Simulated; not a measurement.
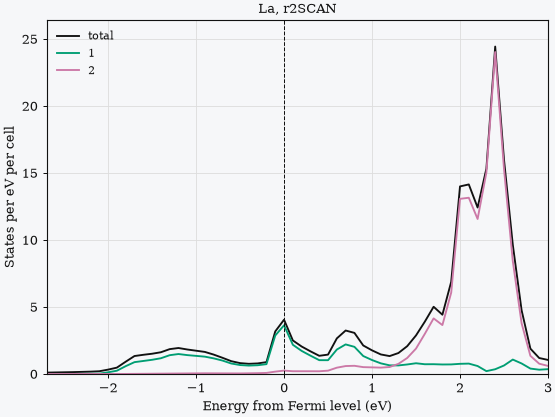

Density of states. Energies are counted from the Fermi level. The partial curves are projected on Löwdin-orthogonalised atomic shells.

Calculation on La, space group Im-3m, 1 atom in the cell, bcc type; a = 3.68 Å, b = 3.68 Å, c = 3.68 Å, α = 109.47°, β = 109.47°, γ = 109.47°.

Level of theory: DFT r2SCAN, scalar-relativistic, plane waves, PAW, no spin polarisation, 14×14×14 k mesh.

Question: Assign each number in the legend. The candidates: La 4f, La 5d.

Answer: 1 is La 5d; 2 is La 4f.

Question: Metal or insulator, and how many states lie at the Fermi level?

Answer: It is a metal. The density of states at the Fermi level isn't well fixed here: it changes fast, and within 0.3 eV it runs from 0.79 to 4.1 per eV and cell.

The run has no spin polarisation, and a density of states this high at the Fermi level may favour a magnetic state.

The r2SCAN single point behind this took 14 s on 2 threads (processor not recorded). The program was a development build.
